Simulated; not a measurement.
# Zr3O: a changed input and its effect

System: Zr3O (P6/mmm, 4 atoms in the cell).
Method of the first run: DFT PBE, scalar-relativistic, plane waves, PAW, no spin polarisation.

The structure was made by a generator, so it may or may not be a known phase. Text and figures count atoms from 1; the logs count them from 0 in places.

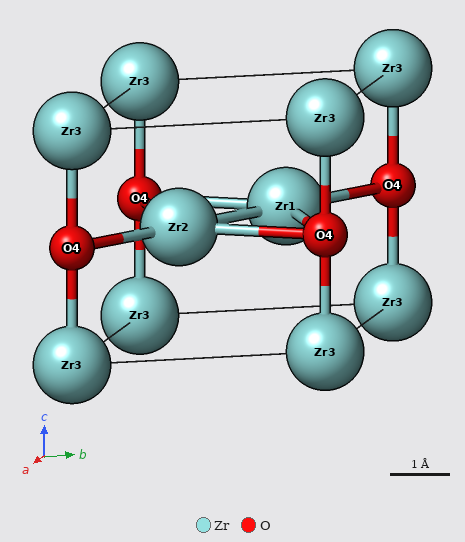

The input geometry (ball-and-stick view of the cell of the calculation, seen slightly off an axis; atoms are numbered from 1 in the order of the input).

### Input, the first run
```yaml
crystal:
  lattice:
    - [4.4831416, 0.0, 0.0]
    - [-2.2415708, 3.88251452, 0.0]
    - [0.0, 0.0, 4.08264353]
  atoms:
    - { symbol: Zr, position: [0.33333333, 0.66666667, 0.5] }
    - { symbol: Zr, position: [0.66666667, 0.33333333, 0.5] }
    - { symbol: Zr, position: [0.0, 0.0, 0.0] }
    - { symbol: O, position: [0.0, 0.0, 0.5] }
basis:
  ecutwfc: 420
kpoints:
  mp_grid: { grid: [6, 6, 4] }
hamiltonian:
  xc: pbe
scf:
  occupations: { method: gaussian, width: 0.1 }
  lower_state_search: "off"
output:
  forces: true
  stress: true
  eigenvalues: true
```

Command:
```bash
dft run input.yaml --threads 1 --pin off --max-ram 2560MiB --backend cpu --events-out ev --progress --plain --runs-dir out
```

Hardware: 1 thread of Arm Neoverse V2, 24 GiB of memory available, shared host.

### Output, shortened to warnings, some set-up lines, iterations and results (the first run)
```
Basis set: ecut = 420 eV, 1387 PW (Γ), exchange–correlation on 60×60×60 points (8 copies of the dense FFT grid, shifted against one another)
Symmetry: 24 space group operations
k-points: 21 of 144
Initial density: superposition of atomic densities (neutral atoms: chi_scale 0, normalization atom), corrected by the library's trained network
[...]
SCF iter   1: F=—  HF=-13117.611232 eV  |F-HF|=—  |Δ(HF+E_count)|=         —  Δρ=8.11e-3  dr2=4.83e-2  ethr=1.77e-3  ⟨swp⟩=4.2  Hψ=2214  notcnv=0
SCF iter   2: F=—  HF=-13117.604957 eV  |F-HF|=—  |Δ(HF+E_count)|=   6.28e-3  Δρ=4.00e-3  dr2=6.91e-3  ethr=1.15e-4  ⟨swp⟩=1.0  Hψ=714  notcnv=0
SCF iter   3: F=—  HF=-13117.604214 eV  |F-HF|=—  |Δ(HF+E_count)|=   7.43e-4  Δρ=1.48e-3  dr2=1.32e-3  ethr=1.65e-5  ⟨swp⟩=2.8  Hψ=937  notcnv=0
SCF iter   4: F=—  HF=-13117.604155 eV  |F-HF|=—  |Δ(HF+E_count)|=   5.93e-5  Δρ=4.90e-4  dr2=1.66e-4  ethr=3.15e-6  ⟨swp⟩=2.2  Hψ=775  notcnv=0
SCF iter   5: F=—  HF=-13117.604156 eV  |F-HF|=—  |Δ(HF+E_count)|=   9.80e-7  Δρ=3.05e-4  dr2=5.67e-5  ethr=3.95e-7  ⟨swp⟩=2.0  Hψ=715  notcnv=0
SCF iter   6: F=—  HF=-13117.604058 eV  |F-HF|=—  |Δ(HF+E_count)|=   9.74e-5  Δρ=4.71e-5  dr2=1.66e-6  ethr=1.35e-7  ⟨swp⟩=2.0  Hψ=648  notcnv=0
SCF iter   7: F=—  HF=-13117.604058 eV  |F-HF|=—  |Δ(HF+E_count)|=   5.94e-8  Δρ=9.60e-6  dr2=1.06e-7  ethr=3.94e-9  ⟨swp⟩=2.2  Hψ=721  notcnv=0
SCF iter   8: F=-13117.604058 eV  HF=-13117.604058 eV  |F-HF|=2.71e-9  |Δ(HF+E_count)|=   2.53e-8  Δρ=2.54e-6  dr2=6.18e-9  ethr=2.38e-10  ⟨swp⟩=5.5  Hψ=1753  notcnv=0
SCF 1 converged in 8 iterations: F = -13117.604058 eV  dr2 = 6.18e-9
SCF converged after 8 iterations
Free energy (F): -13117.604058 eV
Harris-Foulkes:  -13117.604058 eV  (|F-HF|=2.71e-9)
Internal energy: -13117.578467 eV  (E = F + TS)
E sigma→0 (E₀):  -13117.591263 eV
Entropy (-TS):   -0.025591 eV (-6.398 meV/atom)
Fermi energy:    15.098923 eV
--- Per-component energies (eV) ---
  E_band       = -244.610352
  E_kinetic    = 1189.496925
  E_local      = -2341.080964  (includes V_loc(G=0)·N_el)
  E_nonlocal   = 292.140359
  E_hartree    = 782.752339
  E_xc         = -562.345376
  E_vxc        = -672.069688  (∫ρ·V_xc dr)
  E_paw        = -9021.721585  (= ΣΔE_a)
  E_vpaw       = -278.605295  (= ΣTr[D̂ρ^β])
  E_aug_tail   = 0.002452  (compensation charges beyond the density's cutoff)
  E_ewald      = -3456.822618
  E_smearing   = -0.025591  (= −TS)
  E_closure    = 0.000000  (closes the sum)
  Σ components = -13117.604058   (vs F -13117.604058, Δ=0.00e0)
--- Forces (eV/Å), atoms counted from 1 ---
  atom   1  Zr    -0.00000000     0.00000000     0.00000000
  atom   2  Zr     0.00000000    -0.00000000     0.00000000
  atom   3  Zr     0.00000000     0.00000000     0.00000000
  atom   4  O     -0.00000000     0.00000000     0.00000000
  max |Σ_I F_I| component: 6.31e-30 eV/Å
--- Stress (GPa, compression-positive) ---
       15.736356      -0.000000       0.000000
       -0.000000      15.736356       0.000000
        0.000000       0.000000       7.329500
  P = ⅓ Tr σ = 12.9341 GPa (129.341 kbar)
```

The input of the second run differs as follows (lines with − go, lines with + come):
```diff
-    - [4.4831416, 0.0, 0.0]
-    - [-2.2415708, 3.88251452, 0.0]
-    - [0.0, 0.0, 4.08264353]
+    - [4.8052334687, 0.0, 0.0]
+    - [-2.4026167344, 4.161454255, 0.0]
+    - [0.0, 0.0, 4.0510711869]
-    - { symbol: Zr, position: [0.33333333, 0.66666667, 0.5] }
-    - { symbol: Zr, position: [0.66666667, 0.33333333, 0.5] }
-    - { symbol: Zr, position: [0.0, 0.0, 0.0] }
+    - { symbol: Zr, position: [0.3333333333, 0.6666666667, 0.5], spin: 1.0 }
+    - { symbol: Zr, position: [0.6666666667, 0.3333333333, 0.5], spin: 1.0 }
+    - { symbol: Zr, position: [0.0, 0.0, 0.0], spin: 1.0 }
+  populations: true
+magnetization:
+  spin_polarized: true
```

How does the second run compare with the first run?

With the same functional and potentials, the second run lies 122.0 meV per atom lower. The pressure goes from 12.93 to 0.05 GPa. The volume per atom goes from 17.77 to 20.25 Å³. With spin allowed, the absolute moment of the cell comes to 0.00 μB. The SCF takes 18 iterations against 8. The plane waves at Γ go from 1387 to 1585. On the same kind of shared host the second run took about 5.2 times as long. The two runs start from different initial densities, which also moves the count.

### Output, shortened to warnings, some set-up lines, iterations and results (the second run)
```
WARN: the starting moments were not kept: the SCF closed with an absolute magnetisation of 7.6e-6 μB, where they sum to 3 μB in size (3 sites). That is at most 0.1 of that sum. Measured as dr2_m measures the in/out step, that magnetisation stands 3.0e-12 eV from none, at or under the dr2_threshold of 1.0e-7 eV: it is no larger than a step whose dr2_m would equal this threshold. The system may …
Basis set: ecut = 420 eV, 1585 PW (Γ), exchange–correlation on 72×72×60 points (8 copies of the dense FFT grid, shifted against one another)
Symmetry: 24 space group operations
k-points: 21 of 144
Initial density: superposition of atomic densities (chi_scale 0.1, normalization cell, long waves kept (reshape's long-wave potential 0.01 eV rms))
[...]
SCF iter   1: F=—  HF=-13122.976401 eV  |F-HF|=—  |Δ(HF+E_count)|=         —  Δρ=9.12e-2 (↑8.61e-2 ↓9.12e-2)  dr2=3.50e1  dr2_m=7.45e-1  M=0.755 μB ∫|m|=0.784 μB  β_m=0.30  …
SCF iter   2: F=—  HF=-13118.540406 eV  |F-HF|=—  |Δ(HF+E_count)|=    4.44e0  Δρ=3.12e-2 (↑3.11e-2 ↓3.12e-2)  dr2=3.66e0  dr2_m=4.00e-1  M=0.651 μB ∫|m|=0.674 μB  β_m=0.30  …
SCF iter   3: F=—  HF=-13118.170711 eV  |F-HF|=—  |Δ(HF+E_count)|=   3.70e-1  Δρ=2.09e-2 (↑2.09e-2 ↓1.95e-2)  dr2=8.76e-1  dr2_m=2.06e-1  M=0.637 μB ∫|m|=0.645 μB  β_m=0.30  …
SCF iter   4: F=—  HF=-13118.089943 eV  |F-HF|=—  |Δ(HF+E_count)|=   8.08e-2  Δρ=1.40e-2 (↑1.40e-2 ↓1.29e-2)  dr2=2.22e-1  dr2_m=1.08e-1  M=0.611 μB ∫|m|=0.614 μB  β_m=0.30  …
SCF iter   5: F=—  HF=-13118.110491 eV  |F-HF|=—  |Δ(HF+E_count)|=   2.05e-2  Δρ=1.06e-2 (↑1.06e-2 ↓1.06e-2)  dr2=3.35e-1  dr2_m=5.93e-2  M=0.545 μB ∫|m|=0.550 μB  β_m=0.30  …
[... 9 lines ...]
SCF iter  15: F=—  HF=-13118.092013 eV  |F-HF|=—  |Δ(HF+E_count)|=   6.39e-6  Δρ=1.29e-5 (↑1.29e-5 ↓1.25e-5)  dr2=2.70e-7  dr2_m=9.38e-8  M=0.006 μB ∫|m|=0.007 μB  β_m=0.99  …
SCF iter  16: F=-13118.092014 eV  HF=-13118.092014 eV  |F-HF|=1.50e-8  |Δ(HF+E_count)|=   9.47e-7  Δρ=3.11e-6 (↑3.11e-6 ↓2.27e-6)  dr2=2.27e-8  dr2_m=2.18e-9  M=0.000 μB …
SCF iter  17: F=-13118.092014 eV  HF=-13118.092014 eV  |F-HF|=1.27e-9  |Δ(HF+E_count)|=  9.28e-10  Δρ=8.38e-7 (↑7.33e-7 ↓8.38e-7)  dr2=1.75e-9  dr2_m=7.72e-11  M=0.000 μB …
SCF iter  18: F=-13118.092014 eV  HF=-13118.092014 eV  |F-HF|=5.82e-11  |Δ(HF+E_count)|=  1.11e-10  Δρ=1.68e-7 (↑1.63e-7 ↓1.68e-7)  dr2=7.90e-11  dr2_m=5.89e-12  M=0.000 μB …
SCF 1 converged in 18 iterations: F = -13118.092014 eV  dr2 = 7.90e-11
SCF converged after 18 iterations
Magnetization: 0.0000 μB (21.0000 up, 21.0000 down)
Absolute magnetization: 0.0000 μB (∫|ρ↑−ρ↓|, with the PAW one-centre terms)
Spin contamination: 0.0000 ħ² per cell (⟨S²⟩ above its minimum at these occupations)
Per-site moments (μB) at R_I (Å): [(-1.1575807852560075e-6, 1.1443999201262944), (-1.1575807853123536e-6, 1.1443999201262947), (1.1213335128067525e-6, 0.8355334322981249), (-7.859395163596159e-8, 0.8355334322981249)]
Free energy (F): -13118.092014 eV
Harris-Foulkes:  -13118.092014 eV  (|F-HF|=5.82e-11)
Internal energy: -13118.071623 eV  (E = F + TS)
E sigma→0 (E₀):  -13118.081819 eV
Entropy (-TS):   -0.020390 eV (-5.098 meV/atom)
Fermi energy:    12.900676 eV
--- Per-component energies (eV) ---
  E_band       = -330.895476
  E_kinetic    = 1175.821982
  E_local      = -2516.701272  (includes V_loc(G=0)·N_el)
  E_nonlocal   = 290.632208
  E_hartree    = 831.173806
  E_xc         = -557.770899
  E_vxc        = -665.781727  (∫ρ·V_xc dr)
  E_paw        = -9020.506231  (= ΣΔE_a)
  E_vpaw       = -277.216670  (= ΣTr[D̂ρ^β])
  E_aug_tail   = 0.002443  (compensation charges beyond the density's cutoff)
  E_ewald      = -3320.723661
  E_smearing   = -0.020390  (= −TS)
  E_closure    = 0.000000  (closes the sum)
  Σ components = -13118.092014   (vs F -13118.092014, Δ=0.00e0)
--- Forces (eV/Å), atoms counted from 1 ---
  atom   1  Zr     0.00000000    -0.00000000     0.00000000
  atom   2  Zr    -0.00000000     0.00000000     0.00000000
  atom   3  Zr    -0.00000000     0.00000000     0.00000000
  atom   4  O      0.00000000     0.00000000     0.00000000
  max |Σ_I F_I| component: 4.63e-18 eV/Å
--- Stress (GPa, compression-positive) ---
        0.069000       0.000000       0.000000
       -0.000000       0.069000      -0.000000
        0.000000      -0.000000       0.026702
  P = ⅓ Tr σ = 0.0549 GPa (0.549 kbar)
--- Löwdin populations: 4 sites ---
  site symbol       q [e]    m [muB]
     0     Zr     11.8824    -0.0000
     1     Zr     11.8824    -0.0000
     2     Zr     11.4430     0.0000
     3      O      6.5434    -0.0000
  spilling = 0.005923 (of n_electrons = 42.000000)
```

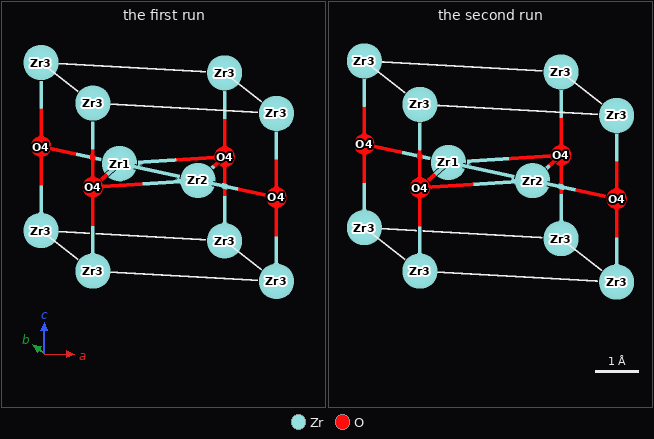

The two input geometries at one scale (ball-and-stick view of the cell of the calculation, seen slightly off an axis). No atom moves by more than 0.005 Å relative to the cell. Cell: a = b 4.483 → 4.805 Å (+7.2 %), c 4.083 → 4.051 Å (−0.8 %). Volume +14.0 %. Among the contacts that change: Zr1–Zr2 2.588 → 2.774 Å, Zr1–O4 2.588 → 2.774 Å, Zr3–O4 2.041 → 2.026 Å.

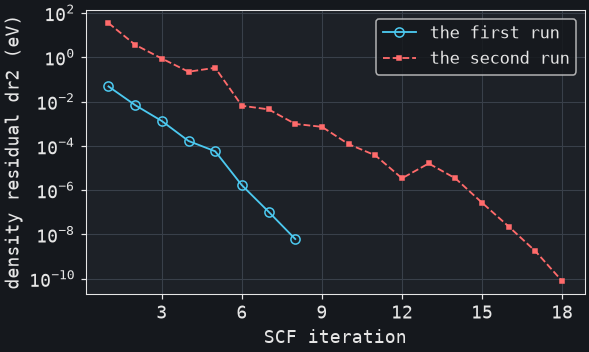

Convergence of the two runs: density residual dr2 against the SCF iteration. The first run takes 8 iterations in all, and the second run takes 18.

### The two runs side by side

| quantity | the first run | the second run |
| --- | --- | --- |
| outcome | converged | converged |
| free energy per atom (eV) | −3279.4010 | −3279.5230 |
| energy per atom, smearing taken to zero (eV) | −3279.3978 | −3279.5205 |
| gap on the mesh (eV) | 0.00 | 0.00 |
| pressure (GPa) | 12.93 | 0.05 |
| volume per atom (Å³) | 17.77 | 20.25 |
| largest force (eV/Å) | 0.000 | 0.000 |
| SCF iterations | 8 | 18 |
| irreducible k-points | 21 | 21 |
| plane waves at Γ | 1387 | 1585 |
| net moment of the cell (μB) | – | 0.00 |
| absolute moment of the cell (μB) | – | 0.00 |
| wall time (shared host) | 2.2 s | 11 s |

For the second run: Warnings: starting moments were lost or changed.
